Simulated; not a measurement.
System: In17Ga15As32.

The calculation's input:

```
crystal:
  lattice:
    - [11.7394, 0.0, 0.0]
    - [0.0, 11.7394, 0.0]
    - [0.0, 0.0, 11.7394]
  atoms:
    - { symbol: Ga, position: [0.0, 0.0, 0.0] }
    - { symbol: In, position: [0.0, 0.25, 0.25] }
    - { symbol: Ga, position: [0.25, 0.0, 0.25] }
    - { symbol: Ga, position: [0.25, 0.25, 0.0] }
    - { symbol: Ga, position: [0.0, 0.0, 0.5] }
    - { symbol: Ga, position: [0.0, 0.25, 0.75] }
    - { symbol: Ga, position: [0.25, 0.0, 0.75] }
    - { symbol: Ga, position: [0.25, 0.25, 0.5] }
    - { symbol: Ga, position: [0.0, 0.5, 0.0] }
    - { symbol: In, position: [0.0, 0.75, 0.25] }
    - { symbol: Ga, position: [0.25, 0.5, 0.25] }
    - { symbol: In, position: [0.25, 0.75, 0.0] }
    - { symbol: Ga, position: [0.0, 0.5, 0.5] }
    - { symbol: Ga, position: [0.0, 0.75, 0.75] }
    - { symbol: In, position: [0.25, 0.5, 0.75] }
    - { symbol: In, position: [0.25, 0.75, 0.5] }
    - { symbol: Ga, position: [0.5, 0.0, 0.0] }
    - { symbol: In, position: [0.5, 0.25, 0.25] }
    - { symbol: In, position: [0.75, 0.0, 0.25] }
    - { symbol: In, position: [0.75, 0.25, 0.0] }
    - { symbol: Ga, position: [0.5, 0.0, 0.5] }
    - { symbol: In, position: [0.5, 0.25, 0.75] }
    - { symbol: In, position: [0.75, 0.0, 0.75] }
    - { symbol: In, position: [0.75, 0.25, 0.5] }
    - { symbol: In, position: [0.5, 0.5, 0.0] }
    - { symbol: Ga, position: [0.5, 0.75, 0.25] }
    - { symbol: Ga, position: [0.75, 0.5, 0.25] }
    - { symbol: In, position: [0.75, 0.75, 0.0] }
    - { symbol: In, position: [0.5, 0.5, 0.5] }
    - { symbol: In, position: [0.5, 0.75, 0.75] }
    - { symbol: In, position: [0.75, 0.5, 0.75] }
    - { symbol: In, position: [0.75, 0.75, 0.5] }
    - { symbol: As, position: [0.125, 0.125, 0.125] }
    - { symbol: As, position: [0.125, 0.375, 0.375] }
    - { symbol: As, position: [0.375, 0.125, 0.375] }
    - { symbol: As, position: [0.375, 0.375, 0.125] }
    - { symbol: As, position: [0.125, 0.125, 0.625] }
    - { symbol: As, position: [0.125, 0.375, 0.875] }
    - { symbol: As, position: [0.375, 0.125, 0.875] }
    - { symbol: As, position: [0.375, 0.375, 0.625] }
    - { symbol: As, position: [0.125, 0.625, 0.125] }
    - { symbol: As, position: [0.125, 0.875, 0.375] }
    - { symbol: As, position: [0.375, 0.625, 0.375] }
    - { symbol: As, position: [0.375, 0.875, 0.125] }
    - { symbol: As, position: [0.125, 0.625, 0.625] }
    - { symbol: As, position: [0.125, 0.875, 0.875] }
    - { symbol: As, position: [0.375, 0.625, 0.875] }
    - { symbol: As, position: [0.375, 0.875, 0.625] }
    - { symbol: As, position: [0.625, 0.125, 0.125] }
    - { symbol: As, position: [0.625, 0.375, 0.375] }
    - { symbol: As, position: [0.875, 0.125, 0.375] }
    - { symbol: As, position: [0.875, 0.375, 0.125] }
    - { symbol: As, position: [0.625, 0.125, 0.625] }
    - { symbol: As, position: [0.625, 0.375, 0.875] }
    - { symbol: As, position: [0.875, 0.125, 0.875] }
    - { symbol: As, position: [0.875, 0.375, 0.625] }
    - { symbol: As, position: [0.625, 0.625, 0.125] }
    - { symbol: As, position: [0.625, 0.875, 0.375] }
    - { symbol: As, position: [0.875, 0.625, 0.375] }
    - { symbol: As, position: [0.875, 0.875, 0.125] }
    - { symbol: As, position: [0.625, 0.625, 0.625] }
    - { symbol: As, position: [0.625, 0.875, 0.875] }
    - { symbol: As, position: [0.875, 0.625, 0.875] }
    - { symbol: As, position: [0.875, 0.875, 0.625] }
scf:
  occupations: { method: gaussian, width: 0.01 }
output:
  forces: true
  stress: true
  eigenvalues: true
  write_density: true
  write_potential: true
  elf: true
  volumetric_format: npy
hamiltonian:
  xc: pbesol
relax:
  f_tol: 0.01
  max_steps: 60
kpoints:
  mp_grid: { grid: [2, 2, 2] }
```

Run with:

```sh
dft run input.yaml --threads 8 --pin off --max-ram 49152MiB --backend cpu --events-out ev --progress --plain --runs-dir out
```

Below, planes, directions and counts refer to the conventional cell (a = 11.74 Å, b = 11.74 Å, c = 11.74 Å, α = 90.00°, β = 90.00°, γ = 90.00°).

The fields are those of the relaxed geometry.

Space group P1; a generated structure, not necessarily the stable one.

These are results of an electronic-structure code, DFT PBEsol, scalar-relativistic, plane waves, PAW, not measurements.

Q: What will maps of the valence pseudo-density and electron localisation function show?

A: Ga–As (2.44 Å): the density is about 0.5 e/Å³ at the midpoint; the ELF peaks at about 0.75 between the atoms (a covalent bond).
In–As (2.59 Å): the density is about 0.44 e/Å³ at the midpoint; the ELF peaks at about 0.75 between the atoms.
Ga–As (2.48 Å): ρ at the midpoint is about 0.47 e/Å³; the ELF peaks at about 0.75 between the atoms; a shared electron pair.
In–As (2.62 Å): ρ at the midpoint is about 0.42 e/Å³; the ELF peaks at about 0.75 between the atoms.

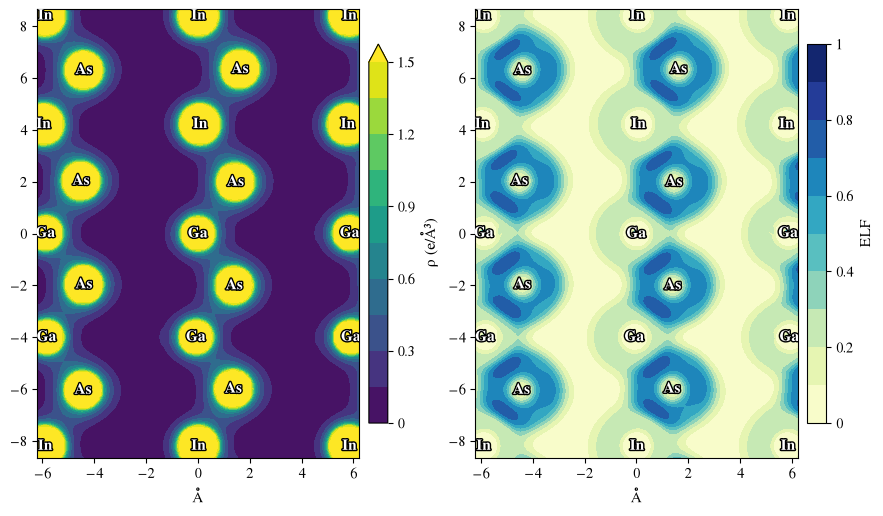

Computed valence pseudo-density and electron localisation function on the (11̄0) plane of the conventional cell, in this order. 

In a PAW calculation such maps are meaningful between the atoms, not at the nuclei.

Run time: the PBEsol relaxation behind this (64 atoms in its input) took 11 min of wall time on 8 threads of Intel Xeon at 2.7 GHz, with a peak memory of 26 GiB. The host was shared with other jobs. The program was a development build.
